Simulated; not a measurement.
Run report: SiO$_{2}$, density-of-states calculation

System: SiO$_{2}$ (disordered cell, 21 atoms in the cell).
Method: DFT PBE, scalar-relativistic, plane waves, PAW, no spin polarisation.

It belongs to a series of runs on one base structure; here: the last frame of the dynamics, relaxed. Figures and captions count atoms from 1; the log counts them from 0 in places.

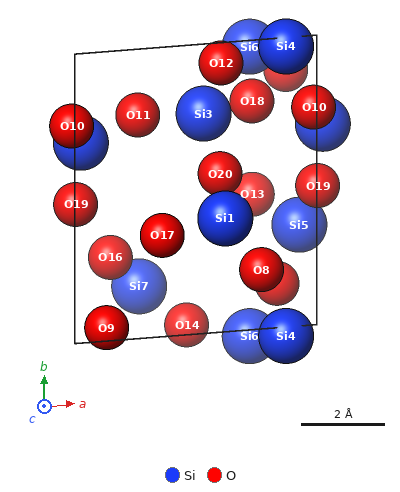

*The structure (spheres-only view of the cell of the calculation, along the c axis; atoms are numbered from 1 in the order of the input). An atom can appear more than once, as a periodic image.*

The input
```yaml
crystal:
  lattice:
    - [5.985546, 0.220824, -0.575904]
    - [0.240463, 7.062313, 0.185738]
    - [-0.575784, 0.174752, 6.728953]
  atoms:
    - { symbol: Si, position: [0.6220806252, 0.3914610651, 0.949622041] }
    - { symbol: Si, position: [0.0251381317, 0.6922872456, 0.6120629837] }
    - { symbol: Si, position: [0.5324351334, 0.7597250242, 0.6562283168] }
    - { symbol: Si, position: [0.8733732574, 0.9692094428, 0.9185793561] }
    - { symbol: Si, position: [0.9282465813, 0.3500714397, 0.3436292391] }
    - { symbol: Si, position: [0.7229602102, 0.9785078582, 0.3095058381] }
    - { symbol: Si, position: [0.2660761939, 0.1803540157, 0.0829307039] }
    - { symbol: O, position: [0.771978378, 0.2050980252, 0.9197056841] }
    - { symbol: O, position: [0.1317302511, 0.0466335507, 0.9252620169] }
    - { symbol: O, position: [0.98694204, 0.752295242, 0.8276728703] }
    - { symbol: O, position: [0.2601878809, 0.7727481919, 0.5515543406] }
    - { symbol: O, position: [0.6041989241, 0.9299050659, 0.7943357803] }
    - { symbol: O, position: [0.7337020892, 0.4679993587, 0.1719173695] }
    - { symbol: O, position: [0.4619869105, 0.0343174958, 0.2238991575] }
    - { symbol: O, position: [0.8716287956, 0.8897198794, 0.156544522] }
    - { symbol: O, position: [0.1472498025, 0.2880988468, 0.2492718364] }
    - { symbol: O, position: [0.3615778122, 0.3501156076, 0.9582950364] }
    - { symbol: O, position: [0.7321969431, 0.7902367808, 0.4826121458] }
    - { symbol: O, position: [0.0034155833, 0.4803639039, 0.5354454484] }
    - { symbol: O, position: [0.6004215913, 0.547942133, 0.7581271834] }
    - { symbol: O, position: [0.8358216447, 0.1533279082, 0.431265846] }
basis:
  ecutwfc: 420
kpoints:
  mp_grid: { grid: [3, 3, 3] }
hamiltonian:
  xc: pbe
scf:
  occupations: { method: gaussian, width: 0.02 }
  n_extra_bands: 10
output:
  forces: true
  stress: true
  eigenvalues: true
  populations: true
  dos:
    method: { smearing: { sigma: 0.1, scheme: gaussian } }
    projected: true
    de: 0.02
  write_density: true
  write_potential: true
  elf: true
  volumetric_format: npy
```

Machine: 2 threads of Intel Xeon @ 2.50GHz (Skylake/Cascade Lake), 189 GiB of memory available, shared host.

Command:
```bash
dft run input.yaml --threads 2 --pin off --max-ram 5120MiB --backend cpu --events-out ev --progress --plain --runs-dir out
```

Log
```
scf.n_extra_bands = 10 over 56 filled bands (N_el = 112.0): the run solves 66 bands
Engine: dft, x86_64-unknown-linux-gnu
Pseudopotentials: kind: paw
Pseudopotential: Si, paw, valence charge 4, recommended cutoff 420 eV (normal), Si.paw
Pseudopotential: O, paw, valence charge 6, recommended cutoff 420 eV (normal), O.paw
Functional definition: PBE
  parameter kappa = 0.804
  parameter beta = 0.06672455060314922
  exchange = pbe_x(kappa = kappa, mu = beta*pi^2/3)
  correlation = pbe_c(beta = beta)
Crystal: 21 atoms, lattice volume = 281.504 Å³
Basis set: ecut = 420 eV, 5479 PW (Γ), exchange–correlation on 90×96×96 points (8 copies of the dense FFT grid, shifted against one another)
Bands: 66, of which v1, the nominal top of the filled ones, is band 56 counted from 1 (55 counted from 0)
Symmetry: 1 space group operations
Space group: P1 (ITA 1), of the structure as read, at distance tolerance 6.6e-5 Å
k-points: 14 of 27 (time reversal used)
Non-local potential: Si, projectors of the file, l = 0: 2, l = 1: 2, l = 2: 2
Non-local potential: O, projectors of the file, l = 0: 2, l = 1: 2, l = 2: 1
PAW form: soft (Blöchl's): semilocal exchange-correlation on the pseudo side does not see the compensation charge
PAW one-centre angular grid: Si, 110 points (default); XC on 64 Gauss nodes
PAW one-centre angular grid: O, 110 points (default); XC on 64 Gauss nodes
Initial density: superposition of atomic densities (neutral atoms: chi_scale 0, normalization atom), corrected by the library's trained network
Initial wavefunctions: pseudopotential atomic-orbital guess
Functional: x = pbe(κ = 0.804, μ = 0.2195149727645171), c = pbe(β = 0.06672455060314922)
SCF iter   1: F=—  HF=-12414.479222 eV  |F-HF|=—  |Δ(HF+E_count)|=         —  Δρ=2.68e-3  dr2=1.65e-2  ethr=1.77e-3  ⟨swp⟩=8.7  Hψ=4814  notcnv=0  defer=6
preconditioner: auto → Resta (q_TF=auto, 2.340 Å⁻¹)  ε∞=3.5  [insulator: Δε(μ)=3.791 eV  Ē_g=14.877 eV  σ=0.020 eV  W_gap=1.00  n_scr=64 (ndim 8)  ℏωp=23.4 eV  f_vac=0.185  D(μ)=0.00/eV (n_scr^D=0)  ε∞_Penn≈3.5]
SCF iter   2: F=—  HF=-12414.478026 eV  |F-HF|=—  |Δ(HF+E_count)|=   1.20e-3  Δρ=1.36e-3  dr2=3.62e-3  ethr=1.47e-5  ⟨swp⟩=3.1  Hψ=1741  notcnv=0  defer=68
SCF iter   3: F=—  HF=-12414.478709 eV  |F-HF|=—  |Δ(HF+E_count)|=   6.82e-4  Δρ=5.19e-4  dr2=9.23e-4  ethr=3.24e-6  ⟨swp⟩=2.1  Hψ=1520  notcnv=0  defer=68
SCF iter   4: F=—  HF=-12414.478525 eV  |F-HF|=—  |Δ(HF+E_count)|=   1.83e-4  Δρ=1.34e-4  dr2=6.09e-5  ethr=8.24e-7  ⟨swp⟩=2.0  Hψ=1490  notcnv=0  defer=68
SCF iter   5: F=—  HF=-12414.478380 eV  |F-HF|=—  |Δ(HF+E_count)|=   1.46e-4  Δρ=7.18e-5  dr2=1.34e-5  ethr=5.44e-8  ⟨swp⟩=2.0  Hψ=1471  notcnv=0  defer=68
SCF iter   6: F=—  HF=-12414.478379 eV  |F-HF|=—  |Δ(HF+E_count)|=   1.09e-6  Δρ=2.27e-5  dr2=1.39e-6  ethr=1.20e-8  ⟨swp⟩=2.0  Hψ=1537  notcnv=0  defer=68
SCF iter   7: F=—  HF=-12414.478379 eV  |F-HF|=—  |Δ(HF+E_count)|=   5.44e-8  Δρ=9.46e-6  dr2=2.51e-7  ethr=1.25e-9  ⟨swp⟩=2.0  Hψ=1479  notcnv=0  defer=68
SCF iter   8: F=-12414.478379 eV  HF=-12414.478379 eV  |F-HF|=2.01e-8  |Δ(HF+E_count)|=   2.15e-9  Δρ=4.23e-6  dr2=4.42e-8  ethr=8.93e-11  ⟨swp⟩=18.7  Hψ=7827  notcnv=0
SCF 1 converged in 8 iterations: F = -12414.478379 eV  dr2 = 4.42e-8
  greatest PAW one-centre occupation: 0.866 electrons in one spin orbital (limit 2), on the O atom at site 11 (counted from 0), in its partial waves of l = 0
```

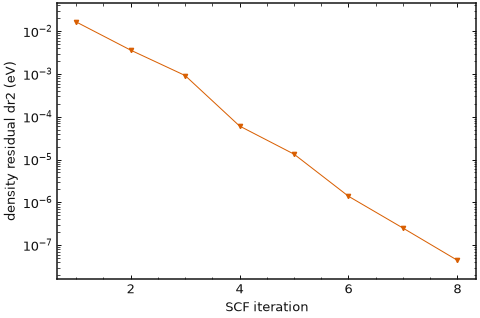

*Convergence of the self-consistent field: density residual dr2 against the SCF iteration.*

The residual falls at every step.

```
SCF converged after 8 iterations
Free energy (F): -12414.478379 eV
Harris-Foulkes:  -12414.478379 eV  (|F-HF|=2.01e-8)
Internal energy: -12414.478379 eV  (E = F + TS)
E sigma→0 (E₀):  -12414.478379 eV
Fermi energy:    4.689604 eV
--- Per-component energies (eV) ---
  E_band       = -530.195769
  E_kinetic    = 2806.653159
  E_local      = -7749.268538  (includes V_loc(G=0)·N_el)
  E_nonlocal   = 837.001883
  E_hartree    = 2882.595136
  E_xc         = -1428.034451
  E_vxc        = -1657.647778  (∫ρ·V_xc dr)
  E_paw        = -5814.991392  (= ΣΔE_a)
  E_vpaw       = -532.154662  (= ΣTr[D̂ρ^β])
  E_aug_tail   = 0.035765  (compensation charges beyond the density's cutoff)
  E_ewald      = -3948.469941
  E_smearing   = -0.000000  (= −TS)
  E_closure    = -0.000000  (closes the sum)
  Σ components = -12414.478379   (vs F -12414.478379, Δ=0.00e0)
--- Forces (eV/Å), atoms counted from 1 ---
  atom   1  Si    -0.02547730     0.00159802     0.01426936
  atom   2  Si     0.00537036    -0.01079458    -0.00174514
  atom   3  Si    -0.01871024     0.00446735     0.00313205
  atom   4  Si    -0.00249237    -0.00677227     0.00367374
  atom   5  Si    -0.00482970     0.00176163     0.01867801
  atom   6  Si     0.01680375     0.01643686     0.00940531
  atom   7  Si    -0.01997302    -0.00248359    -0.03286867
  atom   8  O     -0.00096113    -0.00769430     0.00697828
  atom   9  O      0.00796075     0.02509749    -0.00166876
  atom  10  O      0.00729488    -0.00050504     0.00504685
  atom  11  O     -0.00020034    -0.02208600     0.02711028
  atom  12  O      0.00173736     0.01517582    -0.01765395
  atom  13  O      0.00416529     0.01201033    -0.01793215
  atom  14  O     -0.01824974    -0.02588444     0.01756755
  atom  15  O     -0.00004128     0.00204352     0.00481701
  atom  16  O      0.01854221    -0.00977405     0.00643843
  atom  17  O      0.01031260    -0.01547435     0.02360287
  atom  18  O     -0.00538890     0.00540580    -0.00124463
  atom  19  O      0.00218129     0.00819702    -0.02150159
  atom  20  O      0.02762122    -0.00265121    -0.02611435
  atom  21  O     -0.00566490     0.01195122    -0.02004662
  max |Σ_I F_I| component: 5.61e-5 eV/Å
--- Stress (GPa, compression-positive) ---
        0.013029       0.004290       0.017691
        0.004287      -0.053938      -0.016469
        0.017688      -0.016474      -0.014346
  P = ⅓ Tr σ = -0.0184 GPa (-0.184 kbar)
--- Band table (eV; the first three rows and the last of 14) ---
  k-point 0: bands = ["-17.7664", "-16.7926", "-16.5727", "-16.4039", "-16.0488", "-15.8480", "-15.8039", "-15.5008", "-15.3326", "-15.1657", "-15.1558", "-14.9568", "-14.7534", "-14.2304", "-6.6472", "-6.1628", "-5.5367", "-5.2633", "-5.0276", "-4.7426", "-3.4578", "-3.3051", "-3.1183", "-3.0873", "-2.9728", "-2.8392", "-2.5495", "-2.3103", "-1.8661", "-1.6691", "-1.5267", "-1.1095", "-0.8977", "-0.6940", "-0.5754", "-0.2777", "-0.1900", "-0.0721", "0.1016", "0.2495", "0.3901", "0.5630", "0.6032", "0.6637", "0.7945", "0.8952", "1.0518", "1.2901", "1.3477", "1.4582", "1.4996", "1.6792", "1.8560", "1.9888", "2.1457", "2.8104", "6.5688", "8.5491", "10.0722", "10.1019", "10.2779", "10.8844", "10.9064", "11.0719", "11.2215", "11.4891"]
  k-point 1: bands = ["-17.7018", "-17.0001", "-16.5395", "-16.2497", "-16.0763", "-15.9170", "-15.7575", "-15.5934", "-15.2687", "-15.1512", "-15.0968", "-14.9644", "-14.7793", "-14.2269", "-6.5896", "-6.1293", "-5.7272", "-5.4459", "-5.1963", "-4.1163", "-3.5436", "-3.3237", "-3.1999", "-3.1733", "-3.0371", "-2.7375", "-2.5048", "-2.2782", "-1.8139", "-1.6147", "-1.4974", "-1.1124", "-0.9362", "-0.6710", "-0.4709", "-0.3659", "-0.1633", "0.0401", "0.1631", "0.2303", "0.2526", "0.4091", "0.5440", "0.6627", "0.7778", "0.8576", "1.0087", "1.2244", "1.3985", "1.4250", "1.5141", "1.6747", "1.9017", "1.9701", "2.1170", "2.8074", "6.9601", "8.7429", "9.6135", "10.1950", "10.3332", "10.7070", "10.9686", "11.1132", "11.1709", "11.4557"]
  k-point 2: bands = ["-17.7132", "-17.0198", "-16.4197", "-16.3332", "-16.0400", "-15.9063", "-15.7924", "-15.5574", "-15.3019", "-15.1694", "-15.1375", "-14.9776", "-14.7489", "-14.2045", "-6.5990", "-6.1549", "-5.7514", "-5.5535", "-4.9300", "-4.2160", "-3.4629", "-3.3364", "-3.2600", "-3.0986", "-2.9455", "-2.8682", "-2.4812", "-2.3290", "-1.8922", "-1.7138", "-1.4117", "-1.0820", "-0.8761", "-0.6626", "-0.5406", "-0.3536", "-0.2549", "-0.0952", "0.1536", "0.2513", "0.3823", "0.4963", "0.5777", "0.6887", "0.7650", "0.8477", "0.9932", "1.2408", "1.3751", "1.3878", "1.5368", "1.7009", "1.8762", "2.0066", "2.1760", "2.7997", "6.8793", "8.7014", "9.4765", "10.1900", "10.4570", "10.8002", "11.0133", "11.1082", "11.2951", "11.4474"]
  k-point 13: bands = ["-17.5965", "-16.9021", "-16.6372", "-16.3520", "-16.2548", "-16.0505", "-15.7527", "-15.4728", "-15.2684", "-15.1178", "-15.0497", "-14.9258", "-14.7832", "-14.1327", "-6.9968", "-5.8432", "-5.7406", "-5.0764", "-4.7764", "-4.2774", "-3.8592", "-3.5879", "-3.2127", "-3.1378", "-2.9231", "-2.7893", "-2.5335", "-2.3551", "-1.8241", "-1.6557", "-1.4484", "-1.0484", "-0.8559", "-0.7143", "-0.5141", "-0.3348", "-0.2115", "-0.1396", "-0.0453", "0.1626", "0.2775", "0.4426", "0.5765", "0.6759", "0.8535", "0.8960", "1.0115", "1.1506", "1.2803", "1.3819", "1.5886", "1.7438", "1.9445", "2.0985", "2.1531", "2.7932", "7.8503", "9.2582", "9.4283", "9.9733", "10.3095", "10.5056", "10.8480", "11.0220", "11.1071", "11.3526"]
--- Löwdin populations: 21 sites ---
  site symbol       q [e]
     0     Si      2.2385
     1     Si      2.2526
     2     Si      2.2320
     3     Si      2.2899
     4     Si      2.2124
     5     Si      2.2596
     6     Si      2.2168
     7      O      6.8028
     8      O      6.7723
     9      O      6.7573
    10      O      6.7437
    11      O      6.7632
    12      O      6.7846
    13      O      6.7815
    14      O      6.7767
    15      O      6.7892
    16      O      6.7825
    17      O      6.7103
    18      O      6.7542
    19      O      6.7747
    20      O      6.7762
  spilling = 0.013654 (of n_electrons = 112.000000)
```

File populations.tsv
```
# site	symbol	l	j	q
# orbitals = lowdin
# n_electrons = 112.000000
# spilling = 0.013654
0	Si	0_3S	-	0.699842
0	Si	1_3P	-	1.538616
1	Si	0_3S	-	0.726572
1	Si	1_3P	-	1.525990
2	Si	0_3S	-	0.723957
2	Si	1_3P	-	1.508002
3	Si	0_3S	-	0.720558
3	Si	1_3P	-	1.569330
4	Si	0_3S	-	0.701867
4	Si	1_3P	-	1.510503
5	Si	0_3S	-	0.709543
5	Si	1_3P	-	1.550018
6	Si	0_3S	-	0.698093
6	Si	1_3P	-	1.518707
7	O	0_2S	-	1.615219
7	O	1_2P	-	5.187568
8	O	0_2S	-	1.630418
8	O	1_2P	-	5.141903
9	O	0_2S	-	1.648676
9	O	1_2P	-	5.108663
10	O	0_2S	-	1.616511
10	O	1_2P	-	5.127142
11	O	0_2S	-	1.644763
11	O	1_2P	-	5.118419
12	O	0_2S	-	1.637417
12	O	1_2P	-	5.147219
13	O	0_2S	-	1.598544
13	O	1_2P	-	5.182954
14	O	0_2S	-	1.629873
14	O	1_2P	-	5.146814
15	O	0_2S	-	1.598444
15	O	1_2P	-	5.190783
16	O	0_2S	-	1.623797
16	O	1_2P	-	5.158740
17	O	0_2S	-	1.640314
17	O	1_2P	-	5.069963
18	O	0_2S	-	1.595299
18	O	1_2P	-	5.158880
19	O	0_2S	-	1.595614
19	O	1_2P	-	5.179083
20	O	0_2S	-	1.629973
20	O	1_2P	-	5.146184
```

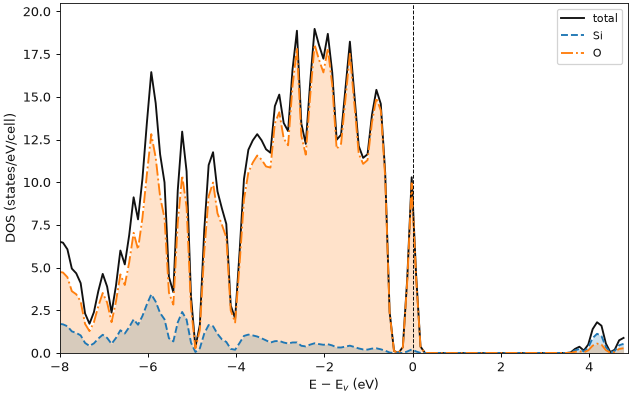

*Density of states (projected on Löwdin-orthogonalised atomic shells), with energies from the valence-band top.*

There is a gap of 3.76 eV on the k-point mesh.

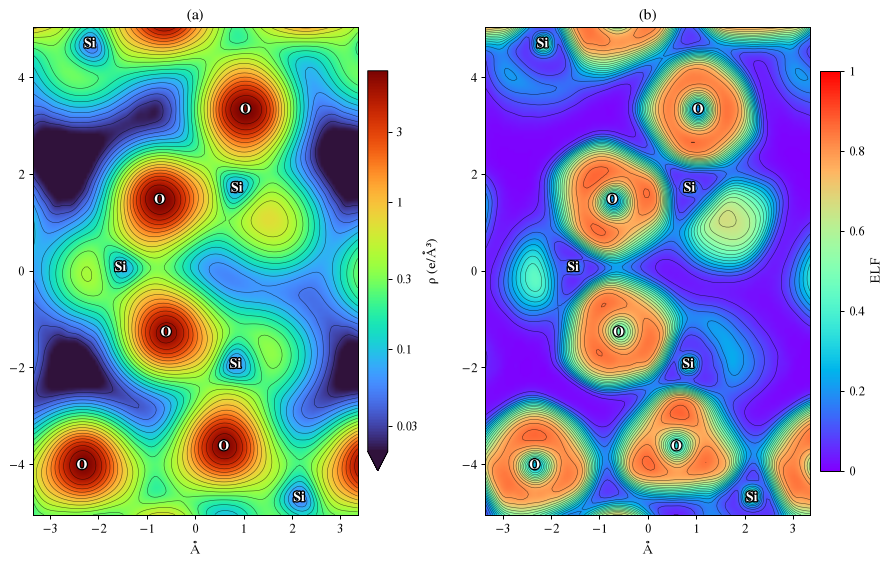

*(a) valence electron density; (b) ELF on the (011) plane of the calculation cell.*

The section cuts through Si and O sites. Si–O (1.59 Å): the density is about 1.3 e/Å³ at the midpoint; the ELF peaks at about 0.85 between the atoms, which marks a polar covalent bond. Si–O (1.62 Å): the density is about 1.2 e/Å³ at the midpoint; the ELF peaks at about 0.85 between the atoms (a shared but strongly polarised pair). Si–O (1.72 Å): ρ is about 1 e/Å³ halfway; the ELF peaks at about 0.85 between the atoms (a polar covalent bond). Away from the nuclei the density in this plane falls to 0.007 e/Å³ at its lowest. In a PAW calculation such maps are meaningful between the atoms, not at the nuclei.

Key numbers

```tsv
quantity	value
outcome	converged
electrons treated	112
free energy	−12414.4784 eV
Fermi energy	4.690 eV
gap on the k-point mesh	3.76 eV
pressure	−0.02 GPa
largest force (length of the vector)	0.039 eV/Å
wall time	31 s (CPU time 60 s)
peak memory	0.63 GiB
```
